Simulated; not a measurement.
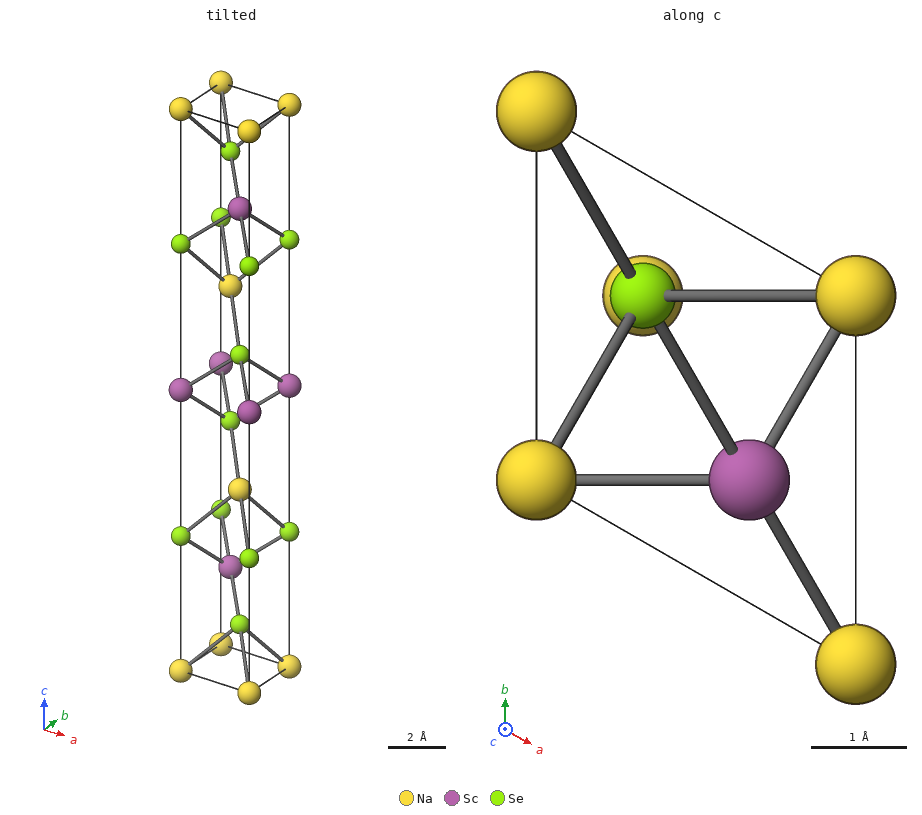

We look at a ball-and-stick model of the crystal slightly off an axis and along the c axis. The parallelepiped is the conventional unit cell.

NaScSe2, α-NaFeO₂ type, space group R-3m (No. 166), a = 3.911 Å, b = 3.911 Å, c = 20.706 Å, α = 90.00°, β = 90.00°, γ = 120.00°. The model was built from a structure type filled with these elements by a generator (whether the compound takes this form wasn't checked). The cell was then strained or its atoms displaced on purpose. A calculation with the program used it as input.

This one geometry was computed with an electronic-structure code (DFT, plane waves, PAW) at three levels of theory: r2SCAN, HSE06 and PBE. It was relaxed with r2SCAN and then strained.

Q: How does the band gap change with the level of theory?

A: PBE: a gap of 1.24 eV, indirect; r2SCAN: a gap of 1.62 eV, indirect; HSE06: a gap of 2.17 eV, indirect.

Q: Collect the results in a table.

A:
| level | cutoff (eV) | k-mesh of the run's cell | gap (eV) | pressure (GPa) |
| --- | --- | --- | --- | --- |
| r2SCAN | 500 | 8×8×8 | 1.62 | 0.3 |
| HSE06 | 420 | 6×6×6 | 2.17 | 0.3 |
| PBE | 420 | 8×8×8 | 1.24 | 1.1 |

Gaps are taken on the k-mesh, the band path or extra points of each run.

Wall-clock times with 4 atoms in the input: PBE single point, 2.3 s; r2SCAN single point, 6.1 s; HSE06 single point, 2.5 min. They ran on 4 threads (processor not recorded). This isn't a like-for-like benchmark. The program was a development build.
